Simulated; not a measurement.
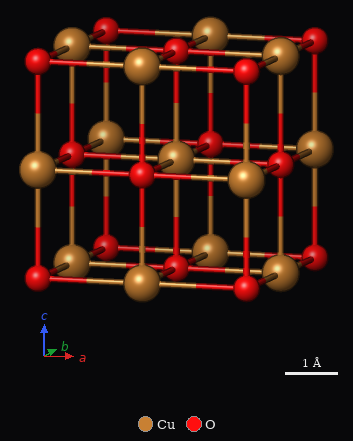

Phonons of crystalline CuO (a generated structure), at the zone centre. A ball-and-stick model of the conventional cell (4 times the calculation's cell), seen slightly off an axis. Lengths and directions refer to the drawn axes.

All numbers below come from an electronic-structure code, DFT PBE, scalar-relativistic, plane waves, PAW.

Input file:
```yaml
crystal:
  lattice:
    - [0.0, 2.1240472426, 2.1240472426]
    - [2.1240472426, 0.0, 2.1240472426]
    - [2.1240472426, 2.1240472426, 0.0]
  atoms:
    - { symbol: Cu, position: [0.5, 0.5, 0.5] }
    - { symbol: O, position: [0.0, 0.0, 0.0] }
basis:
  ecutwfc: 420
kpoints:
  mp_grid: { grid: [22, 22, 22] }
hamiltonian:
  xc: pbe
scf:
  occupations: { method: fermi_dirac, width: 0.15 }
output:
  eigenvalues: true
phonons:
  method: dfpt
  eigenvectors: true
```

Launched with:
```bash
dft run input.yaml --threads 1 --pin off --max-ram 2048MiB --backend cpu --events-out ev --progress --plain --runs-dir out
```

The frequencies depend somewhat on the k-mesh and the smearing.

> Which optical modes does it have, at what frequencies, and is it stable there?

The calculation's cell holds 2 atoms, so there are 3 optical modes, in 1 level. The optical modes span T₁u. No level is unstable.

| level | symmetry | frequency (cm⁻¹) | activity |
| --- | --- | --- | --- |
| 1 | T₁u | 328 | infrared-active |

In this calculation the crystal has no gap, so free carriers would screen its infrared response.

The modes drawn as arrows (one member of each degenerate set):

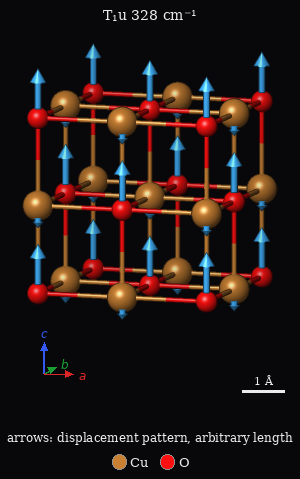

The PBE phonon run behind this took 89 s of wall time on one thread of Arm Neoverse V1, with a peak memory of 1 GiB. The host was shared, and the program was a development build.
